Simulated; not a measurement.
## Run report: HfN, geometry relaxation (part 2 of 2)

Continued. System: HfN (Fm-3m, 2 atoms in the cell). Method: DFT PBEsol, scalar-relativistic, plane waves, PAW, no spin polarisation; cutoff 420 eV, 16×16×16 k-mesh, Gaussian smearing of 0.1 eV. The structure was built on a prototype by a generator; it need not be a known phase.

Geometry of the input (Å; fractional positions):
```
0.0000  2.2590  2.2590
2.2590  0.0000  2.2590
2.2590  2.2590  0.0000
Hf 0.5000  0.5000  0.5000
N  0.0000  0.0000  0.0000
```

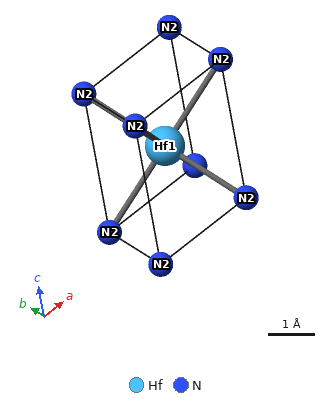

**Figure 1.** The geometry at step 3 of the log (ball-and-stick view of the cell of the calculation, seen slightly off an axis; atoms are numbered from 1 in the order of the input).

## Log, continued
```
relax step   5: F+E_penalty+E_count = -15980.25116118 eV  Δ(F+E_penalty+E_count) = -1.932e-5 eV  max|allowed force component| = 2.827e-29 eV/Å  Δτ_max = 0.0000 Å  P = -0.001 GPa  Ω = 22.805 Å³  energy of the carried Pulay correction = +1.811e-5 eV  (3 SCF iters, dr2 threshold 1.22e-8 eV, accepted)
iter 1 solved again at ethr=7.73e-9 eV; its pass at ethr=3.10e-3 eV (dr2=2.40e-6 eV) is discarded
SCF iter   1: F=—  HF=-15980.251163 eV  |F-HF|=—  |Δ(HF+E_count)|=         —  Δρ=3.79e-6  dr2=2.81e-9  ethr=7.73e-9  ⟨swp⟩=3.7  Hψ=21542  notcnv=0
SCF iter   2: F=—  HF=-15980.251161 eV  |F-HF|=—  |Δ(HF+E_count)|=   1.73e-6  Δρ=2.78e-6  dr2=1.77e-9  ethr=9.06e-12  ⟨swp⟩=2.4  Hψ=5351  notcnv=0
SCF iter   3: F=—  HF=-15980.251161 eV  |F-HF|=—  |Δ(HF+E_count)|=  2.35e-10  Δρ=7.96e-7  dr2=1.37e-10  ethr=5.71e-12  ⟨swp⟩=2.1  Hψ=4385  notcnv=0
SCF iter   4: F=—  HF=-15980.251161 eV  |F-HF|=—  |Δ(HF+E_count)|=  1.60e-10  Δρ=2.22e-7  dr2=1.17e-11  ethr=1.00e-12  ⟨swp⟩=5.3  Hψ=16345  notcnv=0
SCF iter   5: F=-15980.251161 eV  HF=-15980.251161 eV  |F-HF|=3.64e-12  |Δ(HF+E_count)|=  9.09e-12  Δρ=1.66e-7  dr2=5.73e-12  ethr=1.00e-12  ⟨swp⟩=5.7  Hψ=13289  notcnv=0
SCF 6 converged in 5 iterations: F = -15980.251161 eV  dr2 = 5.73e-12
relax step   6: F+E_penalty+E_count = -15980.25116118 eV  Δ(F+E_penalty+E_count) = -3.329e-10 eV  max|allowed force component| = 9.894e-30 eV/Å  Δτ_max = 0.0000 Å  P = -0.002 GPa  Ω = 22.805 Å³  stress off target by 1.65e-3 GPa  SCF on the basis re-selected at this cell (its energy is not comparable with the rows above)  (5 SCF iters)
```

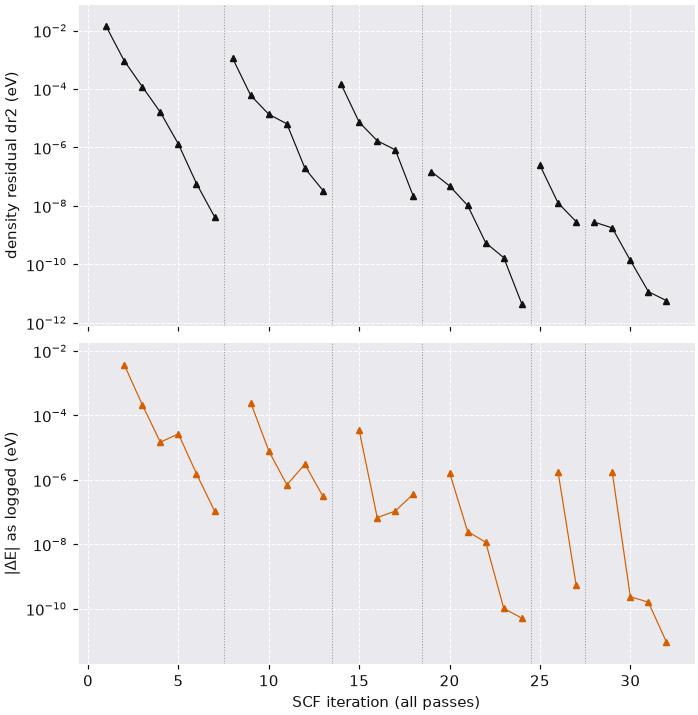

**Figure 2.** Convergence of the self-consistent field: density residual dr2 and size of the energy change against the SCF iteration. The dotted lines part the SCF passes of the relaxation: geometry steps, rejected trials and re-solves on a re-selected basis. The 6 passes take 3 to 7 iterations each, 32 in all.

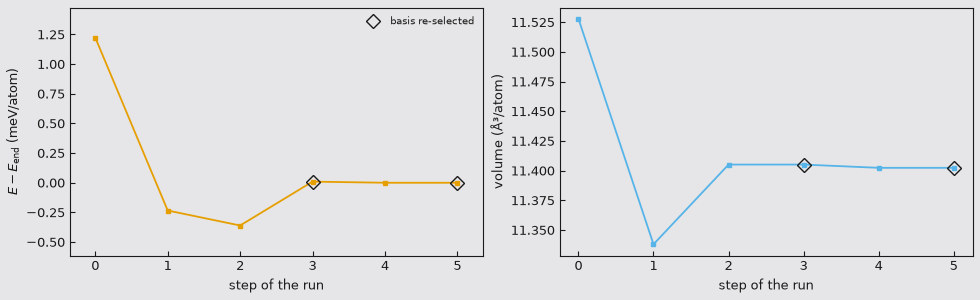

**Figure 3.** Progress of the relaxation, step by step (the first geometry is step 0 here and step 1 in the log). Over 3 geometry steps the energy falls by 1.2 meV per atom. All forces vanish by symmetry, so only the cell relaxes. Pressure: −3.04 GPa at the start and 0.00 GPa at the end. The atoms keep their places relative to the cell (all moves are under 0.005 Å). The volume changes by −1.1 %, with a = b = c 4.518 → 4.502 Å (−0.4 %). Among the contacts that change: Hf1–Hf1 3.195 → 3.183 Å, Hf1–N2 2.259 → 2.251 Å. The space group stays Fm-3m (No. 225). The energy change given includes the shifts at the re-selections in mid-walk, which come without any move. A last SCF at the same geometry on a re-selected plane-wave basis shifts the energy by next to nothing (0.0 meV per atom). (Atoms are counted from 1 in the order of the input.)

```
basis re-selected at this cell: Δ(F+E_penalty+E_count) = -3.329e-10 eV, ΔP = -0.001 GPa vs the last step (what re-selecting the basis moved, of the pressure what is left beyond the Pulay correction that the steps carried, after the strain that the cell walked since its last selection, with what the two solves' SCF thresholds leave and, on support functions, any second-order correction that the steps lacked; it is no measure of the basis error at this ecutwfc). This SCF's stress stands 1.65e-3 GPa from its target on what of the cell is left free (relax.cell.stress_tol is 5.00e-2 GPa) and its largest allowed force component is 9.89e-30 eV/Å (relax.f_tol is 5.00e-3 eV/Å): within both
SCF converged after 5 iterations
Free energy (F): -15980.251161 eV
Harris-Foulkes:  -15980.251161 eV  (|F-HF|=3.64e-12)
Internal energy: -15980.248089 eV  (E = F + TS)
E sigma→0 (E₀):  -15980.249625 eV
Entropy (-TS):   -0.003072 eV (-1.536 meV/atom)
Fermi energy:    23.968190 eV
--- Per-component energies (eV) ---
  E_band       = 186.894437
  E_kinetic    = 557.403752
  E_local      = -4693.680967  (includes V_loc(G=0)·N_el)
  E_nonlocal   = -1192.584148
  E_hartree    = 2229.736181
  E_xc         = -359.057899
  E_vxc        = -344.585222  (∫ρ·V_xc dr)
  E_paw        = -6929.700464  (= ΣΔE_a)
  E_vpaw       = 1400.868589  (= ΣTr[D̂ρ^β])
  E_aug_tail   = 0.000093  (compensation charges beyond the density's cutoff)
  E_ewald      = -5593.643828
  E_core_change = 1.279190  (= ΣΔE_core)
  E_smearing   = -0.003072  (= −TS)
  E_closure    = -0.000000  (closes the sum)
  Σ components = -15980.251161   (vs F -15980.251161, Δ=0.00e0)
--- Forces (eV/Å), atoms counted from 1 ---
  atom   1  Hf     0.00000000     0.00000000     0.00000000
  atom   2  N     -0.00000000     0.00000000     0.00000000
  max |Σ_I F_I| component: 1.81e-29 eV/Å
--- Stress (GPa, compression-positive) ---
       -0.001649      -0.000000      -0.000000
       -0.000000      -0.001649      -0.000000
       -0.000000      -0.000000      -0.001649
  P = ⅓ Tr σ = -0.0016 GPa (-0.016 kbar)
--- Band table (eV; the first three rows and the last of 145) ---
  k-point 0: bands = ["-38.6618", "-7.0636", "-7.0636", "-7.0636", "6.4517", "11.3905", "11.3905", "11.3905", "11.4268", "11.5308", "11.5308", "11.5308", "21.0614", "21.0614", "21.0614", "23.5685", "23.5685", "23.5685", "25.8467", "25.9178"]
  k-point 1: bands = ["-38.6594", "-7.1062", "-7.0670", "-7.0670", "6.5436", "11.3913", "11.3940", "11.3940", "11.4288", "11.5278", "11.5278", "11.5309", "20.6408", "20.8089", "20.8089", "23.6974", "23.7096", "23.7096", "26.1390", "26.2344"]
  k-point 2: bands = ["-38.6523", "-7.2255", "-7.0769", "-7.0769", "6.8069", "11.3946", "11.4041", "11.4041", "11.4349", "11.5195", "11.5195", "11.5312", "19.7081", "20.2291", "20.2291", "23.9144", "24.0756", "24.0756", "26.8812", "27.0516"]
  k-point 144: bands = ["-38.5751", "-7.6487", "-7.6487", "-7.4285", "8.1541", "11.4441", "11.4577", "11.4577", "11.4818", "11.4818", "11.5085", "11.5497", "17.7959", "18.4742", "18.4742", "25.1146", "25.1146", "29.5929", "29.6151", "30.1960"]
--- Relaxed structure (4 steps of the walk, 4 accepted, 2 SCFs on fresh bases) ---
  F+E_penalty+E_count = -15980.25116118 eV   max|allowed force component| = 9.894e-30 eV/Å   (the final SCF, on the basis selected at the relaxed cell)
  cell:  # Å, volume = 22.8048 Å³
    - [-5.095372032895593e-35, 2.250775760808902, 2.2507757608089025]
    - [2.2507757608089025, 0.0, 2.2507757608089025]
    - [2.2507757608089025, 2.250775760808902, 1.019074406579118e-33]
  atoms:
    - { symbol: Hf, position: [0.5, 0.5, 0.5] }
    - { symbol: N, position: [2.557672929125478e-34, -4.689067036729504e-34, -7.10464702535292e-35] }
```

## Trajectory as extended XYZ (Å, eV, eV/Å), 6 frames, from step=1 to step=6
```
2
Lattice="0.0000 2.2590 2.2590 2.2590 0.0000 2.2590 2.2590 2.2590 0.0000" Properties=species:S:1:pos:R:3:forces:R:3 step=1 energy=-15980.24871 pressure_GPa=-3.04
Hf    2.2590    2.2590    2.2590    0.0000   0.0000   0.0000
N     0.0000    0.0000    0.0000    0.0000   0.0000   0.0000
2
Lattice="0.0000 2.2465 2.2465 2.2465 0.0000 2.2465 2.2465 2.2465 0.0000" Properties=species:S:1:pos:R:3:forces:R:3 step=2 energy=-15980.25163 pressure_GPa=1.69
Hf    2.2465    2.2465    2.2465    0.0000   0.0000   0.0000
N     0.0000    0.0000    0.0000    0.0000   0.0000   0.0000
2
Lattice="0.0000 2.2510 2.2510 2.2510 0.0000 2.2510 2.2510 2.2510 0.0000" Properties=species:S:1:pos:R:3:forces:R:3 step=3 energy=-15980.25188 pressure_GPa=-0.03
Hf    2.2510    2.2510    2.2510    0.0000   0.0000   0.0000
N     0.0000    0.0000    0.0000    0.0000   0.0000   0.0000
2
Lattice="0.0000 2.2510 2.2510 2.2510 0.0000 2.2510 2.2510 2.2510 0.0000" Properties=species:S:1:pos:R:3:forces:R:3 step=4 energy=-15980.25114 pressure_GPa=-0.07
Hf    2.2510    2.2510    2.2510    0.0000   0.0000   0.0000
N     0.0000    0.0000    0.0000    0.0000   0.0000   0.0000
2
Lattice="0.0000 2.2508 2.2508 2.2508 0.0000 2.2508 2.2508 2.2508 0.0000" Properties=species:S:1:pos:R:3:forces:R:3 step=5 energy=-15980.25116 pressure_GPa=-0.00
Hf    2.2508    2.2508    2.2508    0.0000   0.0000   0.0000
N     0.0000    0.0000    0.0000    0.0000   0.0000   0.0000
2
Lattice="0.0000 2.2508 2.2508 2.2508 0.0000 2.2508 2.2508 2.2508 0.0000" Properties=species:S:1:pos:R:3:forces:R:3 step=6 energy=-15980.25116 pressure_GPa=-0.00
Hf    2.2508    2.2508    2.2508    0.0000   0.0000   0.0000
N     0.0000    0.0000    0.0000    0.0000   0.0000   0.0000
```

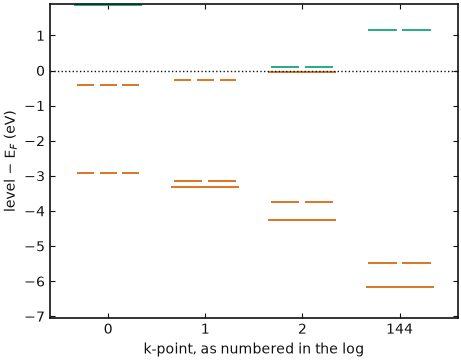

**Figure 4.** Kohn–Sham levels near the Fermi level (dotted) at the few k-points that the log prints; levels within 0.02 eV of each other stand side by side. The system is metallic on the full mesh.

Time and hardware: a run of the PBEsol cell relaxation behind this (2 atoms in its input) needed 6.8 s (wall time) on 2 threads of Intel Xeon 6975P-C (Granite Rapids), with a peak memory of 0.51 GiB. Launch command: `dft run input.yaml --threads 2 --pin off --max-ram 4096MiB --backend cpu --events-out ev --progress --plain --runs-dir out`. The host was shared with other jobs. The program was a development build.
